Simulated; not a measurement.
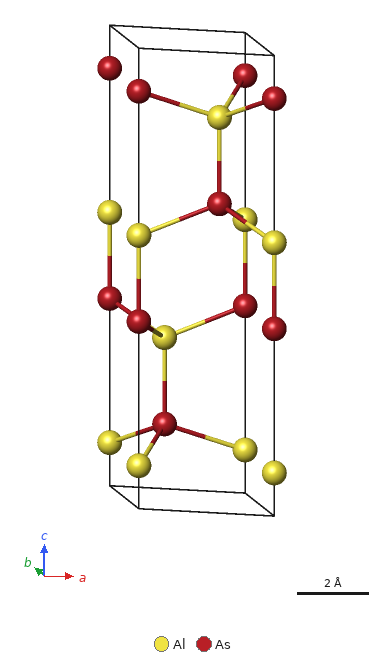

Lattice vibrations of crystalline AlAs (a generated structure), space group P6₃mc (No. 186), at the zone centre. A ball-and-stick model of the cell of the calculation, seen slightly off an axis.

Method: DFT PBE, scalar-relativistic, plane waves, PAW.

Input file:
```yaml
crystal:
  lattice:
    - [4.0459374207, 2.89e-08, 0.0]
    - [-2.0229687353, 3.503884574, 0.0]
    - [0.0, 0.0, 13.2550450424]
  atoms:
    - { symbol: Al, position: [0.0, 0.0, 0.0936700432] }
    - { symbol: Al, position: [0.0, 0.0, 0.5936700432] }
    - { symbol: Al, position: [0.3333333333, 0.6666666667, 0.3437372656] }
    - { symbol: Al, position: [0.6666666667, 0.3333333333, 0.8437372656] }
    - { symbol: As, position: [0.0, 0.0, 0.4066194899] }
    - { symbol: As, position: [0.0, 0.0, 0.9066194899] }
    - { symbol: As, position: [0.3333333333, 0.6666666667, 0.1559732013] }
    - { symbol: As, position: [0.6666666667, 0.3333333333, 0.6559732013] }
basis:
  ecutwfc: 420
kpoints:
  mp_grid: { grid: [12, 12, 2] }
hamiltonian:
  xc: pbe
scf:
  occupations: { method: fixed }
output:
  eigenvalues: true
phonons:
  method: dfpt
  dielectric: true
  rigid_motions: translations
  eigenvectors: true
  qmesh: [2, 2, 1]
  temperatures: { t_max: 1000, t_step: 100 }
  qpath:
    path:
      - [[0.0, 0.0, 0.0], [0.5, 0.0, 0.0], [0.33333333, 0.33333333, 0.0], [0.0, 0.0, 0.0], [0.0, 0.0, 0.5], [0.5, 0.0, 0.5], [0.33333333, 0.33333333, 0.5], [0.0, 0.0, 0.5]]
      - [[0.5, 0.0, 0.5], [0.5, 0.0, 0.0]]
      - [[0.33333333, 0.33333333, 0.5], [0.33333333, 0.33333333, 0.0]]
    npoints: 8
```

Launched with:
```bash
dft run input.yaml --threads 4 --pin off --max-ram 8192MiB --backend cpu --events-out ev --progress --plain --runs-dir out
```

Frequencies are those without the non-analytic (LO–TO) term.

Question: List the optical modes.

Answer: The calculation's cell holds 8 atoms, so there are 21 optical modes, in 14 levels. The optical modes span 4E₂ + 3E₁ + 4B₁ + 3A₁. No level is unstable.

```tsv
level	symmetry	frequency (cm⁻¹)	activity
1	E₂	58	Raman-active
2	E₂	61	Raman-active
3	E₁	72	infrared- and Raman-active
4	B₁	141	silent
5	B₁	144	silent
6	A₁	205	infrared- and Raman-active
7	E₁	332	infrared- and Raman-active
8	E₂	336	Raman-active
9	E₂	338	Raman-active
10	A₁	343	infrared- and Raman-active
11	E₁	345	infrared- and Raman-active
12	A₁	351	infrared- and Raman-active
13	B₁	368	silent
14	B₁	368	silent
```

The modes drawn as arrows (one member of each degenerate set), 6 of the levels:

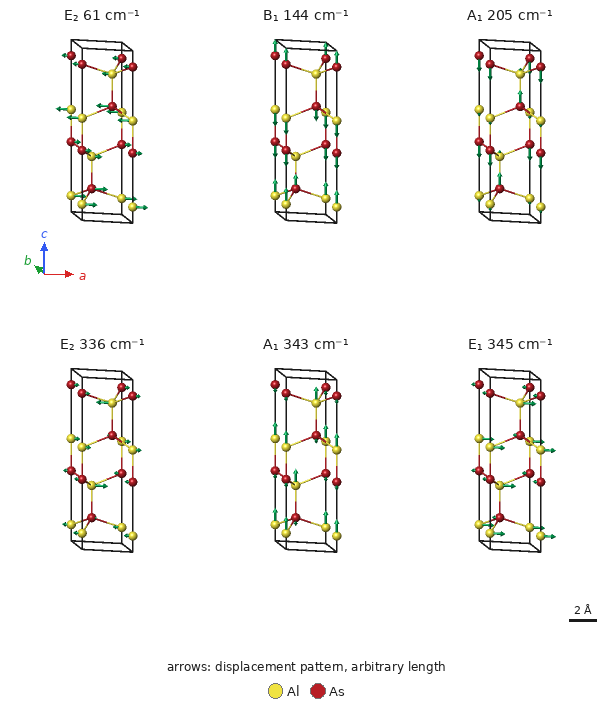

Timing: the PBE phonon run behind this took 11 min on 4 threads of Arm Neoverse V1, with a peak memory of 3.1 GiB. The host was shared, and the program was a development build.
